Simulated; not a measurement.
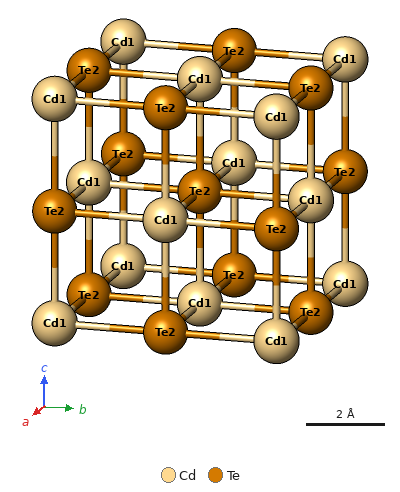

The input geometry (ball-and-stick view of the cell 4 times as large as that of the calculation, set on its symmetry axes, seen slightly off an axis; atoms are numbered from 1 in the order of the input). Near neighbours in the crystal (not all of them lie inside the picture): Cd has 6 Te at 2.98 Å; Te has 6 Cd at 2.98 Å.

# Geometry relaxation, with input and output: CdTe (part 1 of 2)

System: CdTe (2 atoms in the cell).
Method: DFT, PBE, plane waves, PAW, no spin polarisation.

The structure was built on a prototype by a generator. Figures and captions count atoms from 1; the log counts them from 0 in places.

## Log
```
Engine: dft, aarch64-unknown-linux-gnu
Pseudopotentials: kind: paw
Pseudopotential: Cd, paw, valence charge 20, recommended cutoff 420 eV (normal), Cd.paw
Pseudopotential: Te, paw, valence charge 16, recommended cutoff 420 eV (normal), Te.paw
Functional definition: PBE
  parameter kappa = 0.804
  parameter beta = 0.06672455060314922
  exchange = pbe_x(kappa = kappa, mu = beta*pi^2/3)
  correlation = pbe_c(beta = beta)
Crystal: 2 atoms, lattice volume = 52.816 Å³
Basis set: ecut = 420 eV, 1037 PW (Γ), exchange–correlation on 60×60×60 points (8 copies of the dense FFT grid, shifted against one another)
Bands: 22, of which v1, the nominal top of the filled ones, is band 18 counted from 1 (17 counted from 0)
Symmetry: 48 space group operations
Space group: Fm-3m (ITA 225), of the structure as read, at distance tolerance 3.8e-5 Å
k-points: 16 of 216
Non-local potential: Cd, projectors of the file, l = 0: 3, l = 1: 2, l = 2: 2, l = 3: 1
Non-local potential: Te, projectors of the file, l = 0: 2, l = 1: 2, l = 2: 2, l = 3: 2
PAW form: soft (Blöchl's): semilocal exchange-correlation on the pseudo side does not see the compensation charge
PAW one-centre angular grid: Cd, 590 points (default); XC on 64 Gauss nodes
PAW one-centre angular grid: Te, 590 points (default); XC on 64 Gauss nodes
Initial density: superposition of atomic densities (neutral atoms: chi_scale 0, normalization atom), corrected by the library's trained network
Initial wavefunctions: pseudopotential atomic-orbital guess
Functional: x = pbe(κ = 0.804, μ = 0.2195149727645171), c = pbe(β = 0.06672455060314922)
SCF iter   1: F=—  HF=-15234.885604 eV  |F-HF|=—  |Δ(HF+E_count)|=         —  Δρ=9.88e-4  dr2=8.56e-4  ethr=1.77e-3  ⟨swp⟩=6.0  Hψ=1642  notcnv=0
preconditioner: auto → LDOS  [insulator: Δε(μ)=0.082 eV  Ē_g=11.732 eV  σ=0.020 eV  W_gap=0.67  n_scr=14 (ndim 8)  ℏωp=21.7 eV  f_vac=0.019  D(μ)=1.37/eV (n_scr^D=14)  ε∞_Penn≈4.4  β→1.0]
SCF iter   2: F=—  HF=-15234.885585 eV  |F-HF|=—  |Δ(HF+E_count)|=   1.91e-5  Δρ=2.62e-4  dr2=2.60e-5  ethr=2.38e-6  ⟨swp⟩=2.6  Hψ=744  notcnv=0
SCF iter   3: F=—  HF=-15234.885604 eV  |F-HF|=—  |Δ(HF+E_count)|=   1.88e-5  Δρ=1.28e-4  dr2=8.14e-6  ethr=7.21e-8  ⟨swp⟩=2.0  Hψ=632  notcnv=0
SCF iter   4: F=—  HF=-15234.885600 eV  |F-HF|=—  |Δ(HF+E_count)|=   4.42e-6  Δρ=3.38e-5  dr2=2.85e-7  ethr=2.26e-8  ⟨swp⟩=2.0  Hψ=623  notcnv=0
iter 5 did not close the SCF: its close was put off for the readings that it lacked (scf_convergence_deferred on its scf_iter line)
SCF iter   5: F=-15234.885600 eV  HF=-15234.885600 eV  |F-HF|=5.41e-9  |Δ(HF+E_count)|=   4.09e-7  Δρ=8.37e-6  dr2=2.06e-8  ethr=7.91e-10  ⟨swp⟩=2.0  Hψ=636  notcnv=0
SCF iter   6: F=-15234.885600 eV  HF=-15234.885600 eV  |F-HF|=1.06e-9  |Δ(HF+E_count)|=   1.82e-8  Δρ=1.33e-6  dr2=5.59e-10  ethr=5.72e-11  ⟨swp⟩=5.8  Hψ=2078  notcnv=0
SCF 1 converged in 6 iterations: F = -15234.885600 eV  dr2 = 5.59e-10
  greatest PAW one-centre occupation: 1.000 electrons in one spin orbital (limit 2), on the Cd atom at site 0 (counted from 0), in its partial waves of l = 0
relax step   1: F+E_penalty+E_count = -15234.88560007 eV  Δ(F+E_penalty+E_count) = +0.000e0 eV  max|allowed force component| = 1.203e-29 eV/Å  Δτ_max = 0.0000 Å  P = +4.908 GPa  Ω = 52.816 Å³  (6 SCF iters, dr2 threshold 1.00e-7 eV, accepted)
Crystal: 2 atoms, lattice volume = 60.284 Å³
Basis set: ecut = 420 eV, 1243 PW (Γ), exchange–correlation on 60×60×60 points (8 copies of the dense FFT grid, shifted against one another)
Initial density: handed on by an earlier stage of this run
Initial wavefunctions: those handed on with the density
iter 1 solved again at ethr=1.46e-5 eV; its pass at ethr=3.10e-3 eV (dr2=5.25e-3 eV) is discarded
SCF iter   1: F=—  HF=-15234.935167 eV  |F-HF|=—  |Δ(HF+E_count)|=         —  Δρ=2.48e-3  dr2=5.39e-3  ethr=1.46e-5  ⟨swp⟩=2.0  Hψ=2270  notcnv=0
preconditioner: auto → LDOS  [insulator: Δε(μ)=0.047 eV  Ē_g=11.151 eV  σ=0.020 eV  W_gap=0.52  n_scr=14 (ndim 8)  ℏωp=20.3 eV  f_vac=0.042  D(μ)=1.43/eV (n_scr^D=14)  ε∞_Penn≈4.3  β→1.0]
SCF iter   2: F=—  HF=-15234.934705 eV  |F-HF|=—  |Δ(HF+E_count)|=   4.63e-4  Δρ=9.43e-4  dr2=5.68e-4  ethr=1.46e-5  ⟨swp⟩=2.6  Hψ=600  notcnv=0
SCF iter   3: F=—  HF=-15234.934684 eV  |F-HF|=—  |Δ(HF+E_count)|=   2.07e-5  Δρ=5.36e-4  dr2=1.11e-4  ethr=1.58e-6  ⟨swp⟩=2.1  Hψ=638  notcnv=0
SCF iter   4: F=—  HF=-15234.934658 eV  |F-HF|=—  |Δ(HF+E_count)|=   2.57e-5  Δρ=1.35e-4  dr2=9.25e-6  ethr=3.09e-7  ⟨swp⟩=2.1  Hψ=616  notcnv=0
SCF iter   5: F=—  HF=-15234.934659 eV  |F-HF|=—  |Δ(HF+E_count)|=   9.53e-7  Δρ=3.82e-5  dr2=1.43e-6  ethr=2.57e-8  ⟨swp⟩=2.9  Hψ=709  notcnv=0
SCF iter   6: F=-15234.934659 eV  HF=-15234.934659 eV  |F-HF|=6.72e-9  |Δ(HF+E_count)|=   3.11e-7  Δρ=7.57e-6  dr2=5.08e-8  ethr=5.56e-10  ⟨swp⟩=6.8  Hψ=2325  notcnv=0
SCF 2 converged in 6 iterations: F = -15234.934659 eV  dr2 = 5.08e-8
relax step   2: F+E_penalty+E_count = -15234.93465883 eV  Δ(F+E_penalty+E_count) = -4.906e-2 eV  max|allowed force component| = 8.677e-30 eV/Å  Δτ_max = 0.0000 Å  P = -1.821 GPa  Ω = 60.284 Å³  energy of the carried Pulay correction = -1.857e-3 eV  (6 SCF iters, dr2 threshold 2.00e-7 eV, accepted)
Crystal: 2 atoms, lattice volume = 58.063 Å³
Basis set: ecut = 420 eV, 1139 PW (Γ), exchange–correlation on 60×60×60 points (8 copies of the dense FFT grid, shifted against one another)
iter 1 solved again at ethr=1.01e-6 eV; its pass at ethr=3.10e-3 eV (dr2=3.65e-4 eV) is discarded
SCF iter   1: F=—  HF=-15234.950947 eV  |F-HF|=—  |Δ(HF+E_count)|=         —  Δρ=6.61e-4  dr2=3.63e-4  ethr=1.01e-6  ⟨swp⟩=2.1  Hψ=2143  notcnv=0
preconditioner: auto → LDOS  [metal: Δε(μ)=0.004 eV  Ē_g=11.308 eV  σ=0.020 eV  W_gap=0.05  n_scr=14 (ndim 8)  ℏωp=20.7 eV  f_vac=0.026  D(μ)=2.13/eV (n_scr^D=14)  β→1.0]
SCF iter   2: F=—  HF=-15234.950926 eV  |F-HF|=—  |Δ(HF+E_count)|=   2.09e-5  Δρ=1.66e-4  dr2=1.91e-5  ethr=1.01e-6  ⟨swp⟩=2.0  Hψ=402  notcnv=0
SCF iter   3: F=—  HF=-15234.950920 eV  |F-HF|=—  |Δ(HF+E_count)|=   6.53e-6  Δρ=1.12e-4  dr2=4.65e-6  ethr=5.30e-8  ⟨swp⟩=2.1  Hψ=611  notcnv=0
SCF iter   4: F=—  HF=-15234.950919 eV  |F-HF|=—  |Δ(HF+E_count)|=   7.41e-7  Δρ=3.38e-5  dr2=6.01e-7  ethr=1.29e-8  ⟨swp⟩=2.0  Hψ=620  notcnv=0
SCF iter   5: F=-15234.950919 eV  HF=-15234.950919 eV  |F-HF|=3.47e-8  |Δ(HF+E_count)|=   1.11e-7  Δρ=8.94e-6  dr2=4.96e-8  ethr=5.56e-10  ⟨swp⟩=8.5  Hψ=2218  notcnv=0
SCF 3 converged in 5 iterations: F = -15234.950919 eV  dr2 = 4.96e-8
relax step   3: F+E_penalty+E_count = -15234.95091904 eV  Δ(F+E_penalty+E_count) = -1.626e-2 eV  max|allowed force component| = 7.823e-30 eV/Å  Δτ_max = 0.0000 Å  P = -0.362 GPa  Ω = 58.063 Å³  energy of the carried Pulay correction = -1.346e-3 eV  (5 SCF iters, dr2 threshold 2.00e-7 eV, accepted)
Crystal: 2 atoms, lattice volume = 57.618 Å³
iter 1 solved again at ethr=1.46e-7 eV; its pass at ethr=3.10e-3 eV (dr2=5.26e-5 eV) is discarded
SCF iter   1: F=—  HF=-15234.951556 eV  |F-HF|=—  |Δ(HF+E_count)|=         —  Δρ=1.51e-4  dr2=2.20e-5  ethr=1.46e-7  ⟨swp⟩=3.0  Hψ=2063  notcnv=0
preconditioner: auto → LDOS  [metal: Δε(μ)=0.001 eV  Ē_g=11.337 eV  σ=0.020 eV  W_gap=0.01  n_scr=14 (ndim 8)  ℏωp=20.8 eV  f_vac=0.026  D(μ)=2.13/eV (n_scr^D=14)  β→1.0]
SCF iter   2: F=—  HF=-15234.951553 eV  |F-HF|=—  |Δ(HF+E_count)|=   3.63e-6  Δρ=4.41e-5  dr2=1.12e-6  ethr=6.10e-8  ⟨swp⟩=2.0  Hψ=408  notcnv=0
SCF iter   3: F=—  HF=-15234.951553 eV  |F-HF|=—  |Δ(HF+E_count)|=   2.03e-7  Δρ=3.68e-5  dr2=4.84e-7  ethr=5.56e-10  ⟨swp⟩=8.9  Hψ=2369  notcnv=0
SCF iter   4: F=-15234.951553 eV  HF=-15234.951553 eV  |F-HF|=2.14e-8  |Δ(HF+E_count)|=   1.42e-7  Δρ=9.23e-6  dr2=4.02e-8  ethr=5.56e-10  ⟨swp⟩=6.4  Hψ=2356  notcnv=0
SCF 4 converged in 4 iterations: F = -15234.951553 eV  dr2 = 4.02e-8
relax step   4: F+E_penalty+E_count = -15234.95155281 eV  Δ(F+E_penalty+E_count) = -6.338e-4 eV  max|allowed force component| = 8.940e-30 eV/Å  Δτ_max = 0.0000 Å  P = -0.016 GPa  Ω = 57.618 Å³  energy of the carried Pulay correction = -1.240e-3 eV  (4 SCF iters, dr2 threshold 2.00e-7 eV, accepted)
Initial wavefunctions: pseudopotential atomic-orbital guess (no wavefunctions were taken with the density)
iter 1 solved again at ethr=3.96e-8 eV; its pass at ethr=3.10e-3 eV (dr2=1.43e-5 eV) is discarded
SCF iter   1: F=—  HF=-15234.951841 eV  |F-HF|=—  |Δ(HF+E_count)|=         —  Δρ=3.45e-4  dr2=3.34e-6  ethr=3.96e-8  ⟨swp⟩=3.8  Hψ=2583  notcnv=0
preconditioner: auto → LDOS  [metal: Δε(μ)=0.002 eV  Ē_g=11.349 eV  σ=0.020 eV  W_gap=0.02  n_scr=14 (ndim 8)  ℏωp=20.8 eV  f_vac=0.026  D(μ)=2.13/eV (n_scr^D=14)  β→1.0]
SCF iter   2: F=—  HF=-15234.952578 eV  |F-HF|=—  |Δ(HF+E_count)|=   7.36e-4  Δρ=6.25e-5  dr2=1.26e-6  ethr=9.26e-9  ⟨swp⟩=2.0  Hψ=642  notcnv=0
SCF iter   3: F=—  HF=-15234.952577 eV  |F-HF|=—  |Δ(HF+E_count)|=   9.27e-7  Δρ=2.91e-5  dr2=2.85e-7  ethr=3.49e-9  ⟨swp⟩=2.0  Hψ=642  notcnv=0
SCF iter   4: F=—  HF=-15234.952577 eV  |F-HF|=—  |Δ(HF+E_count)|=   3.19e-7  Δρ=6.54e-6  dr2=1.63e-8  ethr=7.91e-10  ⟨swp⟩=2.0  Hψ=576  notcnv=0
SCF iter   5: F=—  HF=-15234.952577 eV  |F-HF|=—  |Δ(HF+E_count)|=   2.30e-8  Δρ=1.16e-6  dr2=5.80e-10  ethr=4.52e-11  ⟨swp⟩=2.0  Hψ=609  notcnv=0
SCF iter   6: F=—  HF=-15234.952577 eV  |F-HF|=—  |Δ(HF+E_count)|=   1.54e-9  Δρ=1.33e-7  dr2=2.11e-11  ethr=1.61e-12  ⟨swp⟩=2.0  Hψ=622  notcnv=0
SCF iter   7: F=-15234.952577 eV  HF=-15234.952577 eV  |F-HF|=3.64e-12  |Δ(HF+E_count)|=    0.00e0  Δρ=1.18e-8  dr2=8.05e-14  ethr=1.00e-12  ⟨swp⟩=6.6  Hψ=1553  notcnv=0
SCF 5 converged in 7 iterations: F = -15234.952577 eV  dr2 = 8.05e-14
relax step   5: F+E_penalty+E_count = -15234.95257706 eV  Δ(F+E_penalty+E_count) = -1.024e-3 eV  max|allowed force component| = 8.283e-30 eV/Å  Δτ_max = 0.0000 Å  P = -0.030 GPa  Ω = 57.618 Å³  stress off target by 3.00e-2 GPa  SCF on the basis re-selected at this cell (its energy is not comparable with the rows above)  (7 SCF iters)
```

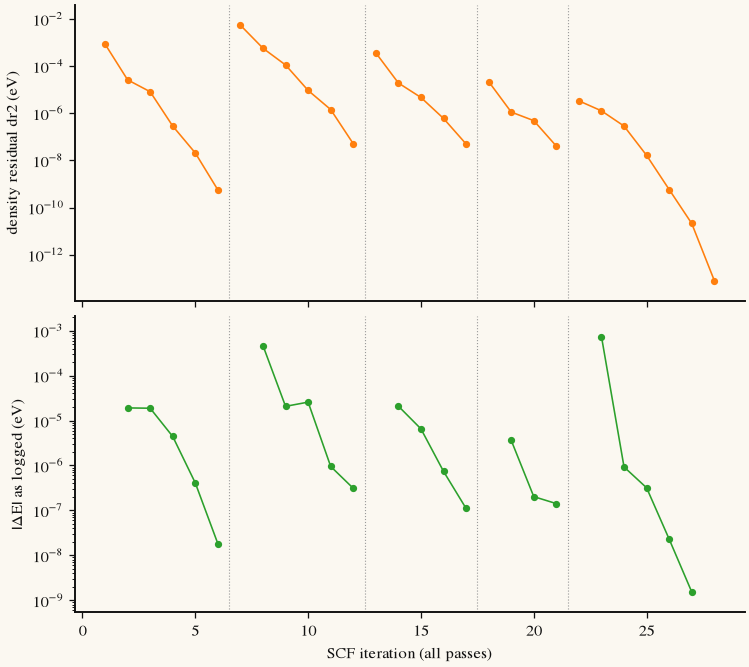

Convergence of the self-consistent field: density residual dr2 and size of the energy change against the SCF iteration. The dotted lines part the SCF passes of the relaxation: geometry steps, rejected trials and re-solves on a re-selected basis. The 5 passes take 4 to 7 iterations each, 28 in all.

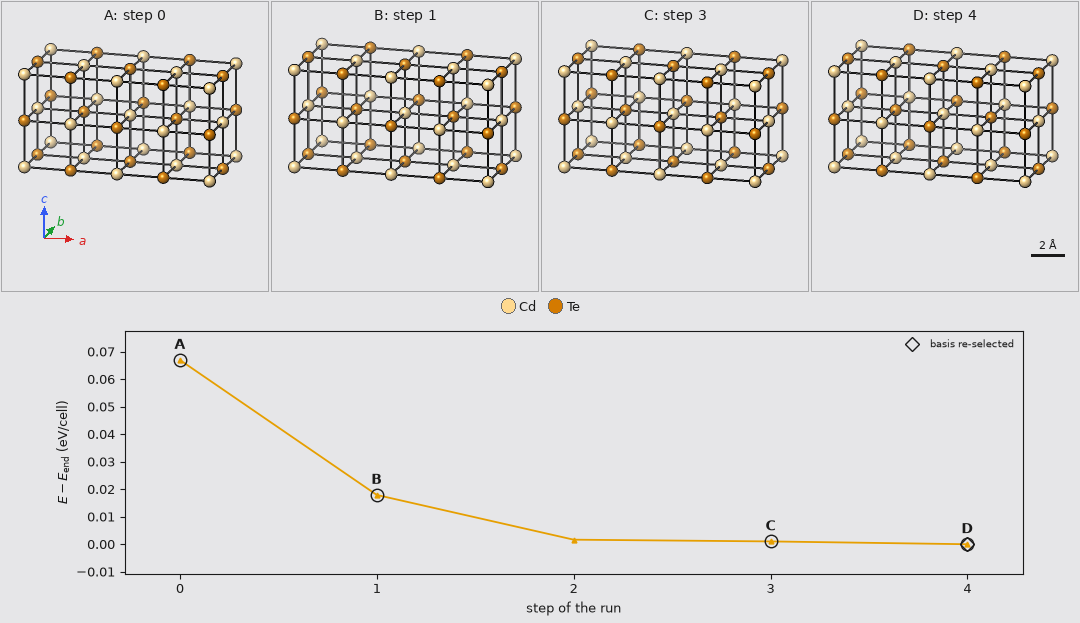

Frames of the relaxation (ball-and-stick view of the cell 4 times as large as that of the calculation, set on its symmetry axes, repeated 2 × 1 × 1, seen slightly off an axis) above the curves, on which the letters mark them (the first geometry is step 0 here and step 1 in the log).

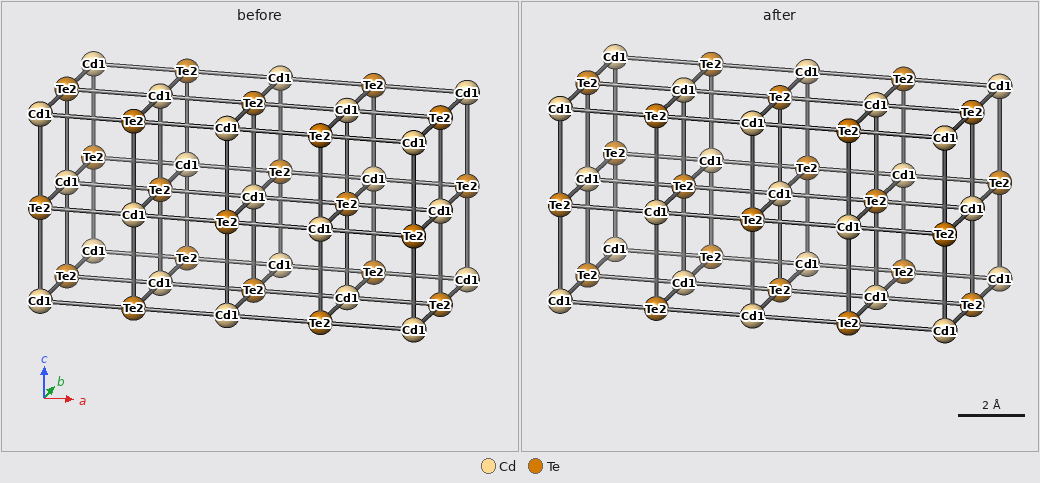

Before (left) and after (right) the relaxation, at one scale (ball-and-stick view of the cell 4 times as large as that of the calculation, set on its symmetry axes, repeated 2 × 1 × 1, seen slightly off an axis). No atom moves by more than 0.005 Å relative to the cell. The volume changes by +9.1 %, with a = b = c 5.956 → 6.131 Å (+2.9 %). Distances before and after: Cd1–Te2 2.978 → 3.066 Å. The space group stays Fm-3m (No. 225). Over 3 geometry steps the energy falls by 66.0 meV per cell of the calculation. All forces vanish by symmetry, so only the cell relaxes. Pressure: 4.91 GPa at the start and −0.03 GPa at the end. A last SCF at the same geometry on a re-selected plane-wave basis shifts the energy by −1.0 meV per cell of the calculation. (Atoms are counted from 1 in the order of the input.)

Cost: the PBE relaxation behind this (2 atoms in its input) took 5.7 s on 2 threads of Arm Neoverse N1, with a peak memory of 0.33 GiB. Launch command: `dft run input.yaml --threads 2 --pin off --max-ram 2211MiB --backend cpu --events-out ev --progress --plain --runs-dir out`. The host was shared, so the time is rough. The program was a development build.
